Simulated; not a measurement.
The input:

```
crystal:
  lattice:
    - [0.0, 3.5106060111, 3.5106060111]
    - [3.5106060111, 0.0, 3.5106060111]
    - [7.0212120222, 7.0212120222, 0.0]
  atoms:
    - { symbol: Eu, position: [0.0, 0.0, 0.0], spin: 7.0 }
    - { symbol: Cl, position: [0.25, 0.25, 0.125] }
    - { symbol: Cl, position: [0.75, 0.75, 0.375] }
    - { symbol: Eu, position: [0.0, 0.0, 0.5], spin: -7.0 }
    - { symbol: Cl, position: [0.25, 0.25, 0.625] }
    - { symbol: Cl, position: [0.75, 0.75, 0.875] }
basis:
  ecutwfc: 420
  ecutrho_ratio: 4
kpoints:
  mp_grid: { grid: [6, 6, 3] }
hamiltonian:
  xc: pbe
  hubbard: { sites: [{ species: Eu, l: f, u_eff: 6.0 }] }
scf:
  occupations: { method: gaussian, width: 0.05 }
  lower_state_search: "off"
output:
  forces: true
  stress: true
  eigenvalues: true
  populations: true
  hubbard: { sites: [{ species: Eu, l: f }] }
  write_density: true
  write_potential: true
  elf: true
  volumetric_format: npy
magnetization:
  spin_polarized: true
checkpoint:
  read: start.run
  write: ck
  compress: false
  write_wavefunctions: false
  write_every: 100000
```

Launched with:
```bash
dft run input.yaml --threads 2 --pin off --max-ram 2662MiB --backend cpu --events-out ev --progress --plain --runs-dir out
```

How will the Eu f shell be filled?

Counting eigenvalues over 0.6 as filled, Eu (atom A) has 7 filled f states (f⁷), 7 up and 0 down; the eigenvalues sum to 7.0; Eu (atom B) has 7 filled f states (f⁷), 0 up and 7 down; the eigenvalues sum to 7.0.

The structure was built from a prototype or by substitution, so it need not be a known phase. Spin-orbit coupling is left out, which matters for Eu. Open shells can settle in several states, and this one need not be the lowest.

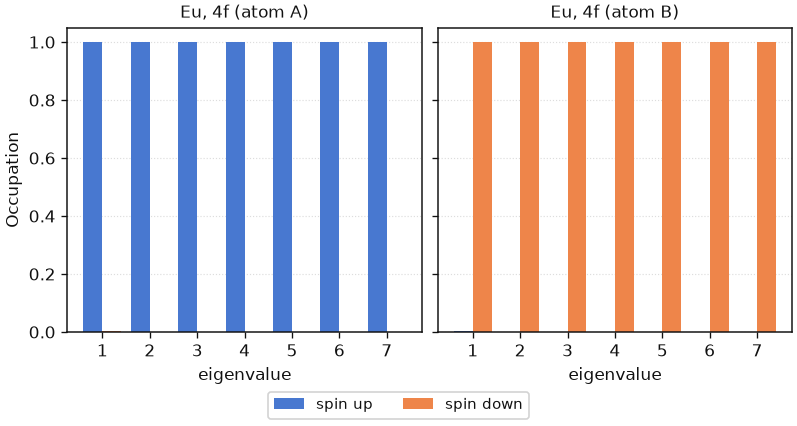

Eigenvalues of the local occupation matrix of the f shell, one panel for each unlike atom (Löwdin-orthogonalised atomic projectors).

The run behind this (6 atoms in its input, 2 SCF iterations) took 8.8 s of wall time on 2 threads of Intel Xeon Platinum 8259CL (Skylake/Cascade Lake), with a peak memory of 0.68 GiB. The host was shared with other jobs. The program was a development build.
